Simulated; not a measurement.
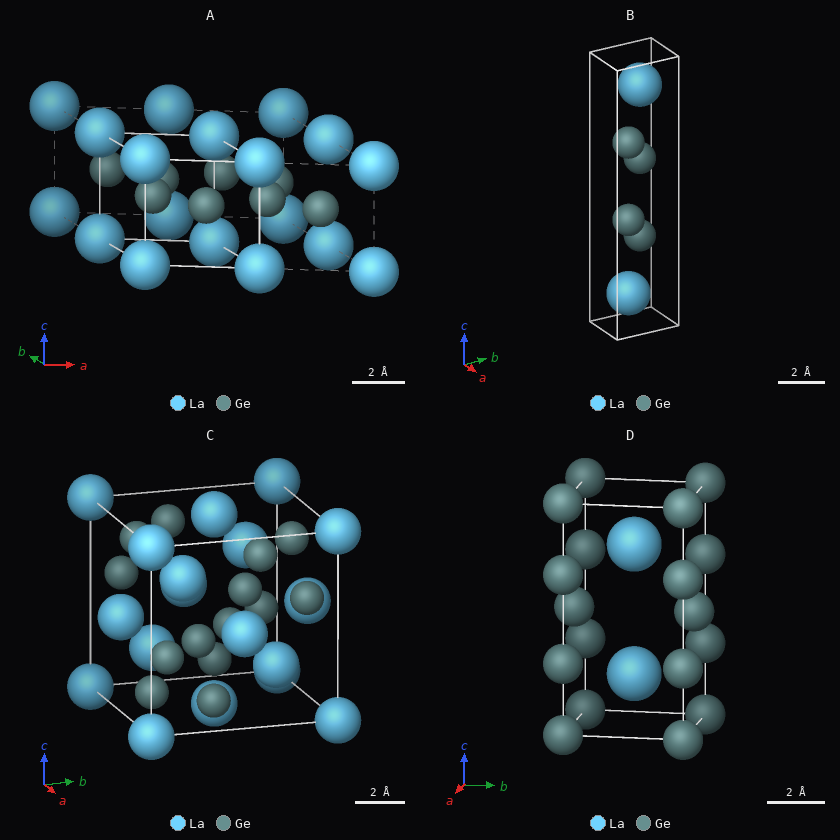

Four structures of LaGe₂, each relaxed to rest (conventional cells in solid outline, small ones repeated, each panel with its own scale). Method: DFT PBE, scalar-relativistic, plane waves, PAW, without spin polarisation.

### Give the type and space group of each panel.

A: AlB₂ type, P6/mmm; B: 6 atoms a cell on a primitive hexagonal lattice, P-3m1; C: cubic Laves phase (C15, MgCu₂ type), Fd-3m; D: 6 atoms a cell on a primitive orthorhombic lattice, Pmmm.

### Rank them by energy, lowest first.

A, then C (+183 meV/atom), D (+192 meV/atom) and B (+608 meV/atom), energies at zero smearing.

### Collect the results in a table.

| panel | structure | E − E(lowest) (meV/atom) | volume (Å³/atom) | gap (eV) |
| --- | --- | --- | --- | --- |
| A | P6/mmm | 0 | 24.4 | metal |
| C | Fd-3m | 183 | 22.8 | metal |
| D | Pmmm | 192 | 25.8 | metal |
| B | P-3m1 | 608 | 27.7 | metal |

Some of these may be structure types tried for this composition rather than known phases, and the most stable form need not be among them. Gaps are taken on the k-mesh or band path of each run.

Time and hardware: 4 timed runs behind this (PBE cell relaxation; inputs of 3 to 6 atoms) needed 56 s to 6.1 min of wall time each, on one thread of Arm Neoverse N1 or Intel Xeon Platinum 8259CL (Skylake/Cascade Lake). The hosts were shared, and the program was a development build.
